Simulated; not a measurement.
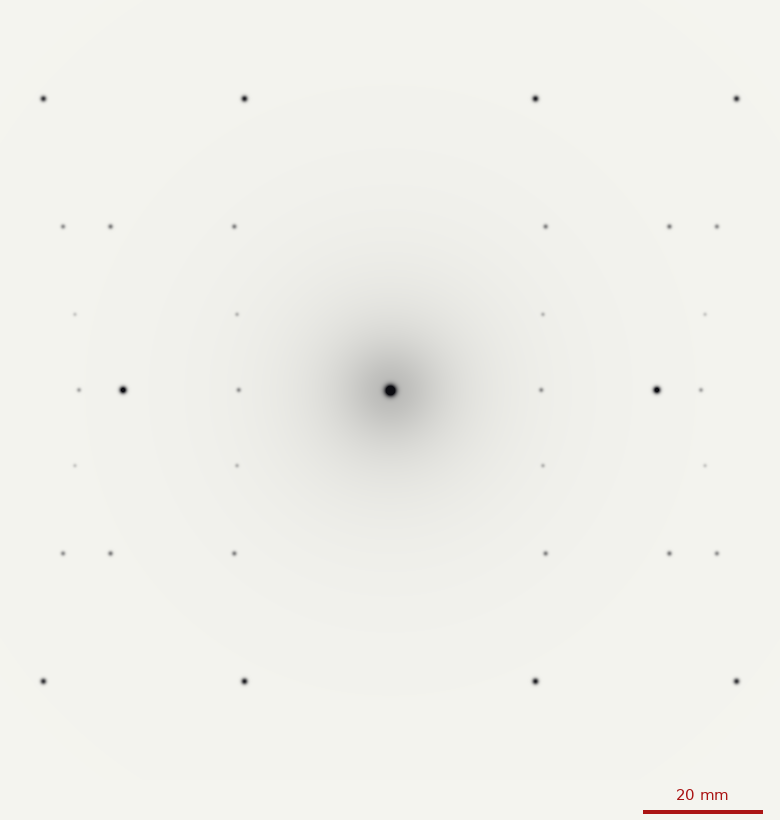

Simulated X-ray rotation photograph: Fe Kα radiation (λ = 1.9373 Å), cylindrical film of radius 57.3 mm unrolled, rotation axis vertical and normal to the beam, kinematic intensities without Lorentz or polarisation factors, the film spanning ±63° about the beam; spots down to d = 1.76 Å.

Measure the layer lines and find the identity period along the axis.

Answer. The first layer line lies 12.7 mm from the equator, so tan ν = 0.223, sin ν = 0.217 and the period is λ/sin ν = 8.92 Å. Further lines follow at 27.6, 49.2 mm.

The crystal is Na3P, space group P6_3/mmc (No. 194), a = 5.053 Å, c = 8.920 Å (hexagonal axes). Structure: the geometry relaxed (final pressure about -1.6 GPa) with DFT, PAW plane waves, r2scan; the starting structure was generated, so it need not be a known form of this composition.

About which axis was it rotated?

Answer. About [001], whose length in the conventional cell is 8.920 Å. The period alone comes close to that of [210] as well.

Timing: the run behind this (8 atoms in its input) took 92 s (wall time) on 2 threads (processor not recorded). Command: `dft run input.yaml --threads 2 --pin off --max-ram 3584MiB --backend cpu --events-out ev --progress --plain --runs-dir out`. The program was a development build.
